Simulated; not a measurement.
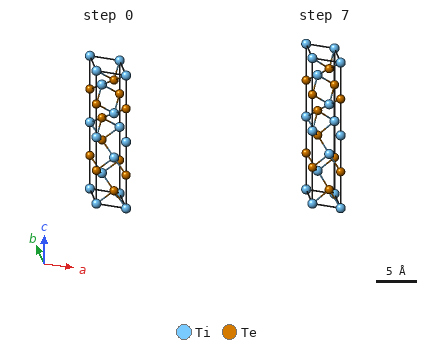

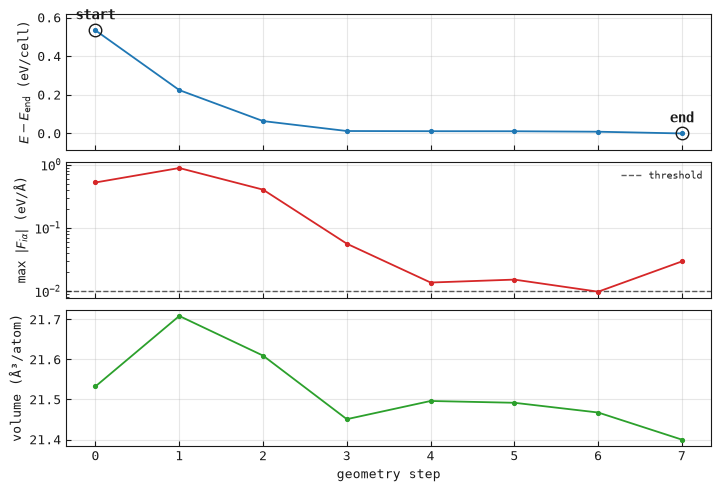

First and last geometry of a relaxation of crystalline TiTe (a generated structure, set up in P6_3/mmc), with the history of the run. Style: ball-and-stick. Shown: the cell of the calculation, from a free direction.

Case: stacking ABCACB.

The calculation used an electronic-structure code, DFT PBEsol, scalar-relativistic, plane waves, PAW. (plane-wave cutoff 420 eV; k-point mesh 12 × 12 × 2; occupations gaussian; smearing width 0.1 eV; no spin polarisation; cell and atoms relaxed; force threshold 0.01 eV/Å; at most 45 steps)

Read the history and describe the run.

Answer. The run was cut off at its time limit before it had confirmed the relaxation, so the last structure need not be the relaxed one. The largest moves relative to the cell, 0.083 Å, are those of Ti atoms. Largest moves by element: Ti 0.083 Å, Te 0.020 Å. Cell: a = b 3.939 → 3.752 Å (−4.8 %), c 19.226 → 21.061 Å (+9.5 %). Volume −0.6 %. Some distances before and after: Te–Te 3.204 → 3.551 Å, Te–Ti 2.782 → 2.828 Å, Te–Ti 2.782 → 2.736 Å, Te–Ti 2.782 → 2.801 Å. Bond angles that change, for instance: Te–Ti–Te 70.3° → 78.7°, Te–Ti–Te 90.1° → 83.1°, Ti–Te–Ti 90.1° → 83.1°. The space group stays P6_3/mmc (No. 194). After 7 geometry steps the energy has fallen by 0.534 eV per cell of the calculation. The largest force component goes from 0.52 to 0.03 eV/Å. The pressure goes from 0.53 to −0.06 GPa.

The PBEsol cell relaxation behind this (12 atoms in its input) was stopped at its time limit after 9.5 min of wall time on one thread of Intel Xeon Platinum 8488C (Sapphire Rapids), with a peak memory of 1 GiB. The command was `dft run input.yaml --threads 1 --pin off --max-ram 2560MiB --backend cpu --events-out ev --progress --plain --runs-dir out`. The host was shared, and the program was a development build.
